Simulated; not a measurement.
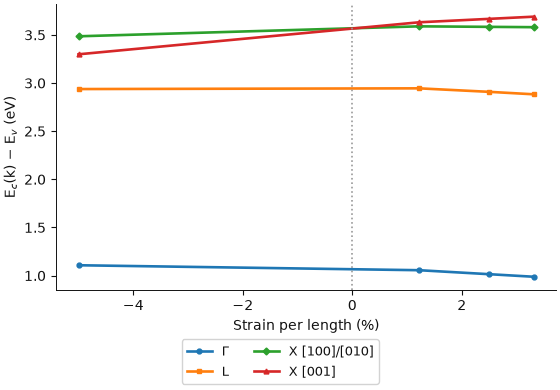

Lowest conduction level at each named k point, counted from the valence-band top at Γ. One run is left out (dotted line).

System: zincblende CdS, space group F-43m (No. 216), 2 atoms in the primitive cell, relaxed with r2SCAN; unstrained, cubic a = 5.878 Å. The cell is strained along z with the other two lengths held; symmetry fixes the atoms. Points keep the names of the unstrained cell; those that the strain makes unlike carry their directions on the cubic axes x, y, z. PBE, built-in PAW set, no spin polarisation, no spin-orbit coupling, 8×8×8 k mesh, 420 eV cutoff.

| strain | Γ (eV) | L (eV) | X [100]/[010] (eV) | X [001] (eV) |
| --- | --- | --- | --- | --- |
| −5 % | 1.11 | 2.94 | 3.49 | 3.30 |
| +1.22 % | 1.06 | 2.95 | 3.59 | 3.63 |
| +2.5 % | 1.01 | 2.91 | 3.58 | 3.67 |
| +3.31 % | 0.99 | 2.88 | 3.58 | 3.69 |

### What does the missing run, at 0 %, give?

Fits through the other points give 1.08 eV at Γ, 2.97 eV at L, 3.58 eV at X [100]/[010] and 3.58 eV at X [001] (parabolas). The run itself gives 1.09, 2.98, 3.60 and 3.60 eV, within 0.02 eV of the estimates.

### How does the strain split the X points of the conduction band?

Unstrained, the X points are equivalent. At −5 % the lowest conduction level is 3.30 eV at X [001] and 3.49 eV at X [100]/[010] above the valence top, a splitting of 0.19 eV, or 37 meV for each 1 % of strain on average.

The strain splits the threefold valence top at Γ, and levels count from its highest part. LDA, GGA and most meta-GGA functionals understate gaps. The usual form of CdS is wurtzite, though both occur.

Time and hardware: 5 timed runs behind this (PBE single point; inputs of 2 atoms) took 1.4 to 9.2 s of wall time each (median 3.1 s), on 2 to 4 threads of Arm Neoverse V2 or Intel Xeon Platinum 8259CL (Skylake/Cascade Lake), where recorded. Launch command of the longest: `dft run input.yaml --threads 2 --pin off --max-ram 2211MiB --backend cpu --events-out ev --progress --plain --runs-dir out`. Some hosts were shared with other jobs. The program was a development build.
